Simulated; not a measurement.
**Cs2S3: density, localisation and related maps**

Input file:

```
crystal:
  lattice:
    - [6.0014614128, 0.0, 0.0]
    - [2.9065305584, 5.6674456625, 0.0]
    - [2.9883382736, 0.0401715465, 5.6430445367]
  atoms:
    - { symbol: Cs, position: [0.503659535, 0.1271881758, 0.8727007416] }
    - { symbol: Cs, position: [0.0004606887, 0.7701525272, 0.2284905322] }
    - { symbol: S, position: [0.284992936, 0.9283358268, 0.50691166] }
    - { symbol: S, position: [0.7158304965, 0.4935284934, 0.0715222093] }
    - { symbol: S, position: [0.495056344, 0.5648951868, 0.436274647] }
basis:
  ecutwfc: 420
kpoints:
  mp_grid: { grid: [6, 6, 6] }
hamiltonian:
  xc: pbe
scf:
  occupations: { method: gaussian, width: 0.02 }
output:
  forces: true
  stress: true
  eigenvalues: true
  write_density: true
  write_potential: true
  elf: true
  volumetric_format: npy
relax:
  adjacent_minimum: "off"
  f_tol: 0.01
  max_steps: 80
  cell: { stress_tol: 0.05 }
```

Run with:

```sh
dft run input.yaml --threads 1 --pin off --max-ram 2560MiB --backend cpu --events-out ev --progress --plain --runs-dir out
```

Below, planes, directions and counts refer to the standardised cell (a = 9.93 Å, b = 7.96 Å, c = 6.03 Å, α = 89.94°, β = 127.04°, γ = 89.84°).

The fields are those of the relaxed geometry.

Space group P1; a generated structure, not necessarily the stable one; changed on purpose from its base cell (the structure that the rattled cell fell into).

The calculation used DFT PBE, scalar-relativistic, plane waves, PAW.

In a PAW calculation such maps are meaningful between the atoms, not at the nuclei.

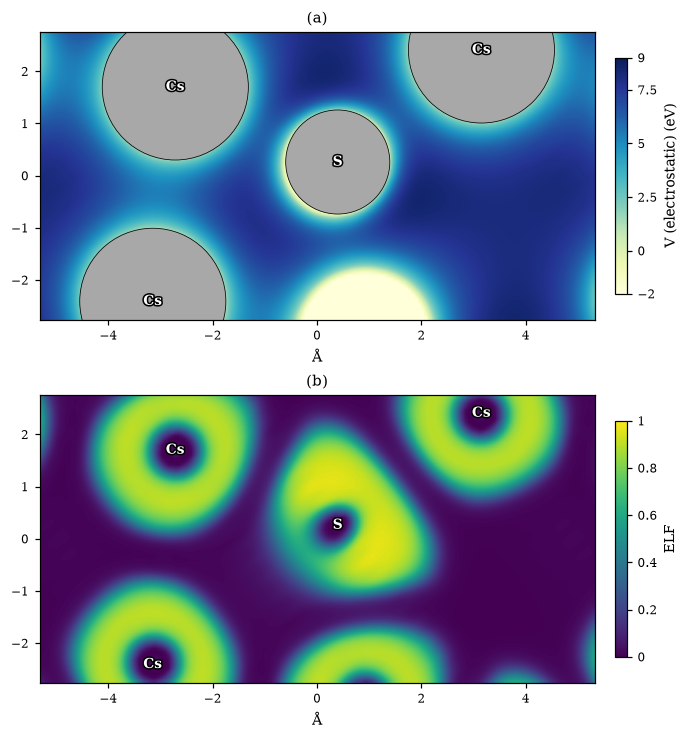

Figure 1. (a) electrostatic potential energy of an electron; (b) ELF on the (010) plane of the standardised cell. Grey discs cover the atomic cores in the potential map.

Question: What does the map show?

Answer: The plane passes through Cs and S nuclei.
Cs–S (3.43 Å): the ELF is about 0.05 at the midpoint; a largely ionic contact.
Cs–S (3.49 Å): the ELF is about 0.05 at the midpoint; a largely ionic contact.
The features right at Cs lie inside the PAW spheres, where the map follows smoothed inner orbitals and isn't to be read closely.
Outside the cores the potential energy rises away from the atoms and is highest about 1.7 Å from the nearest atoms; its zero is arbitrary.

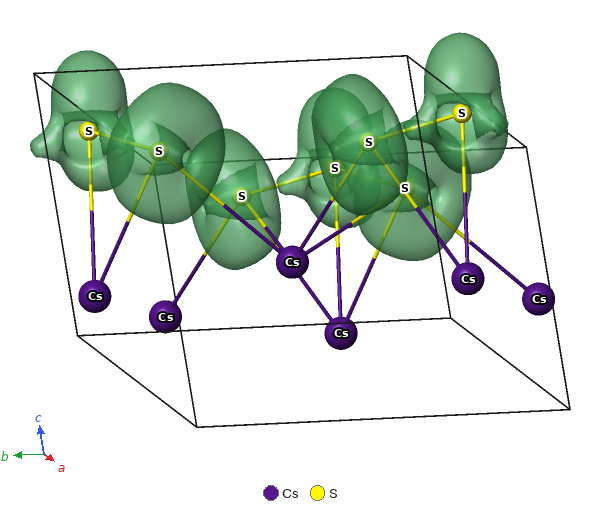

Figure 2. Isosurface of the ELF at 0.75 (green), seen at an oblique angle. Core shells and regions of very low density are left out. Sticks mark near contacts.

Question: What do the ELF domains correspond to?

Answer: The surface consists of two regions on S in which the atom's valence shell and bonds are merged and four regions wrapped around S (the valence shell of each), counted in one cell of 10 atoms. Regions shared between cells count once. Along the contacts the grid gives the following. S–S (2.10 Å): the ELF peaks at about 0.80 between the atoms. Cs–S (3.42 Å): the ELF is about 0.05 at the midpoint: a closed-shell, largely ionic contact.

Question: Does the calculation give a band gap?

Answer: It is gapped, with a Kohn–Sham gap of 1.2 eV on the k-point mesh (the band edges may lie off the mesh, which would make the gap smaller).

Run time: the PBE cell relaxation behind this (5 atoms in its input) needed 4 min on one thread of Intel Xeon Platinum 8488C (Sapphire Rapids), with a peak memory of 0.84 GiB. The host was shared, and the program was a development build.
